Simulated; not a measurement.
**Energy of Fe along a strain of the cell**

System: Fe (P6₃/mmc, 2 atoms in the cell).
Method: DFT, LDA, all-electron LAPW, scalar-relativistic, spin-polarised.

The 6 runs differ only in the geometry, by a strain of the cell at fixed fractional positions. Against run 4, the strain is εxx = η, εyy = η and εzz = 0.94 η.

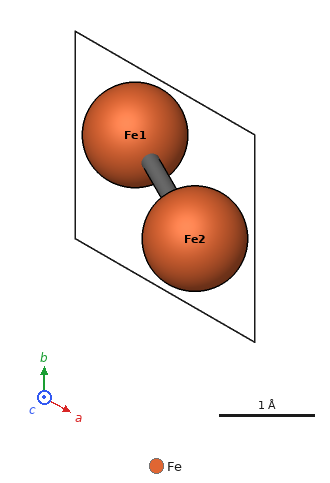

Figure 1. The structure of run 4 (ball-and-stick view of the cell of the calculation, along the c axis; atoms are numbered from 1 in the order of the input). An atom can appear more than once, as a periodic image.

**Input of run 4**
```yaml
crystal:
  lattice:
    - [2.1829168813, 0.0, 0.0]
    - [-1.0914584406, 1.8904614736, 0.0]
    - [0.0, 0.0, 3.4697794803]
  atoms:
    - { symbol: Fe, position: [0.3333333333, 0.6666666667, 0.25], spin: 2.5 }
    - { symbol: Fe, position: [0.6666666667, 0.3333333333, 0.75], spin: 2.5 }
magnetization:
  spin_polarized: true
kpoints:
  mp_grid: { grid: [20, 20, 11] }
scf:
  occupations: { method: fermi_dirac, width: 0.05 }
hamiltonian:
  xc: lda
  pseudopotentials: { kind: all_electron, lapw: { basis_error: 0.001 } }
output:
  forces: true
  stress: true
  eigenvalues: true
  populations: true
```

Command:
```bash
dft run input.yaml --threads 1 --pin off --max-ram 3072MiB --backend cpu --events-out ev --progress --plain --runs-dir out
```

Lattice vectors (Å) and fractional positions of run 4:
```
   2.182917    0.000000    0.000000
  -1.091458    1.890461    0.000000
   0.000000    0.000000    3.469779
Fe  0.333333  0.666667  0.250000
Fe  0.666667  0.333333  0.750000
```

Run 3 differs from it as follows:
```diff
-    - [2.1829168813, 0.0, 0.0]
-    - [-1.0914584406, 1.8904614736, 0.0]
-    - [0.0, 0.0, 3.4697794803]
+    - [2.0795662963, 0.0, 0.0]
+    - [-1.0397831482, 1.8009572415, 0.0]
+    - [0.0, 0.0, 3.3134683461]
```

**Results, with one run withheld**

| run | strain parameter η (%) | free energy per atom, from the lowest run given (meV) | pressure (GPa) |
| --- | --- | --- | --- |
| 1 | −15.9709 | 12630.81 | 1538.21 |
| 2 | −10.0194 | 6052.13 | 766.20 |
| 3 | −4.7512 | ? | ? |
| 4 | 0.0000 | 1066.36 | 190.76 |
| 5 | 4.3463 | 285.96 | 81.70 |
| 6 | 8.3643 | 0.00 | 20.01 |

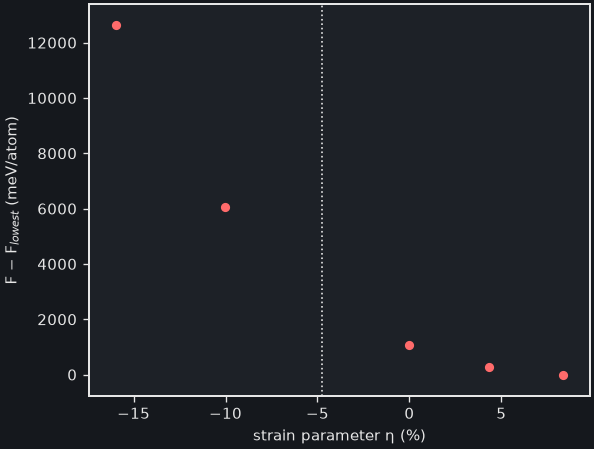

Figure 2. Free energy per atom of the runs given; the dotted line marks run 3.

Fit the runs given and predict run 3.

A cubic polynomial in the coordinate, fitted to the 5 runs given, misses them by at most 29.76 meV per atom. With x = η + 2.6559, it reads F = 1818.9 − 354.31 x + 24.91 x² − 0.7095 x³ (meV per atom). At run 3 it gives 2677.17 meV per atom, and the run itself gives 2733.81. The fit has no minimum inside this range. The fit misses that run by 56.64 meV per atom.

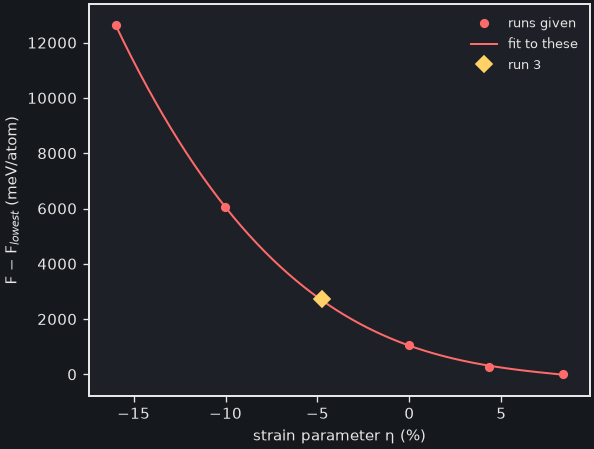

Figure 3. The fit and the withheld run.

**Output, shortened to warnings, some set-up lines, iterations and results (run 3)**
```
WARN: the starting moments were not kept: the SCF closed with an absolute magnetisation of 8.0e-7 μB, where they sum to 5 μB in size (2 sites). That is at most 0.1 of that sum. Measured as dr2_m measures the in/out step, that magnetisation stands 9.2e-14 eV from none, at or under the dr2_threshold of 1.0e-7 eV: it is no larger than a step whose dr2_m would equal this threshold. The system may …
Basis set: ecut = 475.18874530105336 eV, 299 PW (Γ), exchange–correlation at level 2
Symmetry: 24 space group operations
k-points: 264 of 4400
Initial density: superposition of atomic densities (chi_scale 0.1, normalization cell)
[...]
SCF iter   1: F=—  HF=-69143.175127 eV  |F-HF|=—  |Δ(HF+E_count)|=         —  Δρ=2.07e-1 (↑2.07e-1 ↓1.98e-1)  dr2=3.31e-2  dr2_m=4.66e0  M=0.409 μB ∫|m|=0.409 μB  β_m=0.30  …
SCF iter   2: F=—  HF=-69142.643879 eV  |F-HF|=—  |Δ(HF+E_count)|=   5.31e-1  Δρ=1.48e-1 (↑1.48e-1 ↓1.45e-1)  dr2=1.39e-2  dr2_m=2.43e0  M=0.305 μB ∫|m|=0.305 μB  β_m=0.65  …
SCF iter   3: F=—  HF=-69142.334917 eV  |F-HF|=—  |Δ(HF+E_count)|=   3.09e-1  Δρ=1.43e-2 (↑1.43e-2 ↓1.17e-2)  dr2=2.76e-2  dr2_m=1.12e-3  M=0.018 μB ∫|m|=0.023 μB  β_m=0.52  …
SCF iter   4: F=—  HF=-69142.119959 eV  |F-HF|=—  |Δ(HF+E_count)|=   2.15e-1  Δρ=1.62e-3 (↑1.49e-3 ↓1.62e-3)  dr2=5.15e-4  dr2_m=1.98e-5  M=0.011 μB ∫|m|=0.016 μB  β_m=0.76  …
SCF iter   5: F=—  HF=-69142.120519 eV  |F-HF|=—  |Δ(HF+E_count)|=   5.60e-4  Δρ=4.89e-4 (↑4.89e-4 ↓2.53e-4)  dr2=2.93e-5  dr2_m=2.68e-6  M=0.003 μB ∫|m|=0.006 μB  β_m=0.88  …
SCF iter   6: F=—  HF=-69142.120597 eV  |F-HF|=—  |Δ(HF+E_count)|=   7.80e-5  Δρ=5.45e-5 (↑4.89e-5 ↓5.45e-5)  dr2=5.80e-8  dr2_m=2.77e-7  M=-0.000 μB ∫|m|=0.000 μB  β_m=0.94  …
SCF iter   7: F=—  HF=-69142.120597 eV  |F-HF|=—  |Δ(HF+E_count)|=   4.34e-7  Δρ=3.21e-6 (↑2.64e-6 ↓3.21e-6)  dr2=7.09e-10  dr2_m=6.41e-10  M=-0.000 μB ∫|m|=0.000 μB  …
SCF iter   8: F=—  HF=-69142.120597 eV  |F-HF|=—  |Δ(HF+E_count)|=  5.82e-11  Δρ=4.70e-7 (↑1.30e-7 ↓4.70e-7)  dr2=1.15e-11  dr2_m=7.32e-12  M=0.000 μB ∫|m|=0.000 μB  β_m=0.92 …
SCF iter   9: F=-69142.120597 eV  HF=-69142.120597 eV  |F-HF|=4.37e-11  |Δ(HF+E_count)|=  2.91e-11  Δρ=9.84e-8 (↑4.54e-8 ↓9.84e-8)  dr2=6.61e-13  dr2_m=2.53e-13  M=0.000 μB …
SCF 1 converged in 9 iterations: F = -69142.120597 eV  dr2 = 6.61e-13
WARN: the starting moments were not kept: the SCF closed with an absolute magnetisation of 8.0e-7 μB, where they sum to 5 μB in size (2 sites). That is at most 0.1 of that sum. Measured as dr2_m measures the in/out step, that magnetisation stands 9.2e-14 eV from none, at or under the dr2_threshold …
SCF converged after 9 iterations
Magnetization: 0.0000 μB (16.0000 up, 16.0000 down)
Absolute magnetization: 0.0000 μB (∫|ρ↑−ρ↓|)
Spin contamination: 0.0000 ħ² per cell (⟨S²⟩ above its minimum at these occupations)
Per-site moments (μB) at R_I (Å): [(3.024836274789777e-7, 1.023022481302263), (3.024836274789777e-7, 1.023022481302263)]
Free energy (F): -69142.120597 eV
Harris-Foulkes:  -69142.120597 eV  (|F-HF|=4.37e-11)
Internal energy: -69142.110229 eV  (E = F + TS)
E sigma→0 (E₀):  -69142.115413 eV
Entropy (-TS):   -0.010369 eV (-5.184 meV/atom)
Fermi energy:    36.907888 eV
--- Per-component energies (eV) ---
  E_band       = 112.528866
  E_kinetic    = 70152.641715
  E_xc         = -2941.069141
  E_electrostatic = -136353.682803  (all electrons and nuclei)
  E_smearing   = -0.010369  (= −TS)
  E_closure    = 0.000000  (closes the sum)
  E_atoms      = -69126.976901  (free atoms, spherical and without spin; not in F)
[...]
```

The program warns: starting moments were lost or changed.

Timing: 6 timed runs behind this (inputs of 2 atoms) took 2.4 to 3.6 min of wall time each (median 2.5 min), on one thread of Arm Neoverse V1. The hosts were shared with other jobs. The program was a development build.
